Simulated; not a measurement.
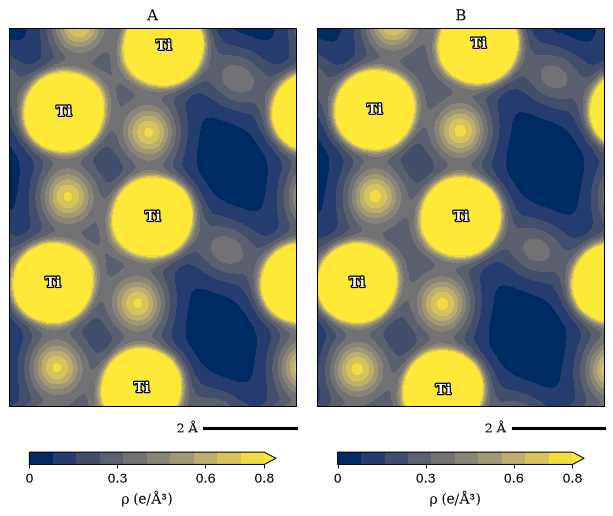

Ti₂O₃. The valence electron density of two cells that differ in size and shape, on the (101̄) plane of each (indices in the axes of the calculation cell), at one length scale and on one colour scale: B has 10.8 Å³ an atom and A 10.3.

The calculation used an electronic-structure code, DFT, PBE, plane-wave PAW, default files, scalar-relativistic.

The density is the valence pseudo-density of a PAW calculation; it isn't the true density close to the nuclei.

The larger cell:

```
Ti O
1.0
     2.57450    1.48639    4.68375
    -2.57450    1.48639    4.68375
     0.00000   -2.97278    4.68375
Ti O
4 6
Direct
  0.84527 0.84527 0.84527
  0.65473 0.65473 0.65473
  0.15473 0.15473 0.15473
  0.34527 0.34527 0.34527
  0.06114 0.43886 0.75000
  0.75000 0.06114 0.43886
  0.43886 0.75000 0.06114
  0.93886 0.56114 0.25000
  0.25000 0.93886 0.56114
  0.56114 0.25000 0.93886
```

The smaller cell: a = 5.395 Å, b = 5.395 Å, c = 5.395 Å, α = 57.01°, β = 57.01°, γ = 57.01°.

Question: What does the compression do to the bonding and the properties?

Answer: From the larger cell to the smaller, Ti–Ti goes from 2.68 to 2.60 Å, and the density at its midpoint from 0.28 to 0.32 e/Å³; the pressure goes from −4.5 to 3.6 GPa.

Of two timed runs behind this (inputs of 10 atoms), the shorter took 52 s of wall time and the longer 61 s, on 4 threads of Intel Xeon Platinum 8259CL (Skylake/Cascade Lake). Launch command: `dft run input.yaml --threads 4 --pin off --max-ram 8192MiB --backend cpu --events-out ev --progress --plain --runs-dir out`. The hosts were shared, so the times are rough. The program was a development build.
